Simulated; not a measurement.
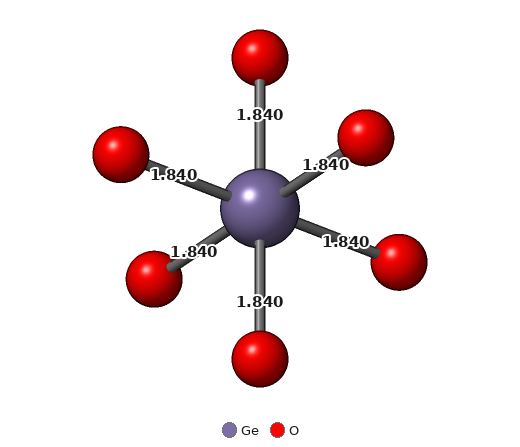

The surroundings of site Ge1 (at 0.500, 0.500, 0.500) in ZnGeO₃ (Pm-3m), with bond lengths in Å.

Source of the atomic positions: the end point of a relaxation with DFT, PBEsol, plane waves, PAW; the starting structure was generated, so it need not be a known form of this composition.

```xyz
5
Lattice="3.6797 0.0000 0.0000 0.0000 3.6797 0.0000 0.0000 0.0000 3.6797" Properties=species:S:1:pos:R:3 pbc="T T T"
Zn    0.0000    0.0000    0.0000
Ge    1.8399    1.8399    1.8399
O     1.8399    1.8399    0.0000
O     1.8399    0.0000    1.8399
O     0.0000    1.8399    1.8399
```

Bond valence s = exp((R0 − d)/b), R0 fitted to published crystal structures with b = 0.37 Å; R0 in Å: Ge4+–O 1.738.

Calculate the bond-valence sum of Ge1 from the bonds drawn.

Answer. 6 × 0.759 = 4.55 v.u., against a formal valence of 4: overbonded (bonds short for this ion) by 0.55.

Further R0 (Å): Zn2+–O 1.689.

And over the whole structure?

Answer.
```
site              x, y, z  formal valence  bond-valence sum  difference
 Zn1  0.000, 0.000, 0.000              +2              1.03       -0.97
 Ge1  0.500, 0.500, 0.500              +4              4.60        0.60
  O1  0.500, 0.500, 0.000              −2              1.87       -0.13
```

These sums include all anions within 5 Å. The global instability index (root mean square of the differences over all atoms) is 0.52 v.u.: above 0.2, which by the usual rule of thumb marks a strained structure, or a parameter that doesn't suit the bond.

Run time: the PBEsol relaxation behind this (5 atoms in its input) needed 6.2 s on 2 threads of AMD EPYC 7R13 (Zen 3), with a peak memory of 0.47 GiB. Command: `dft run input.yaml --threads 2 --pin off --max-ram 29491MiB --backend cpu --events-out ev --progress --plain --runs-dir out`. The host was shared with other jobs. The program was a development build.
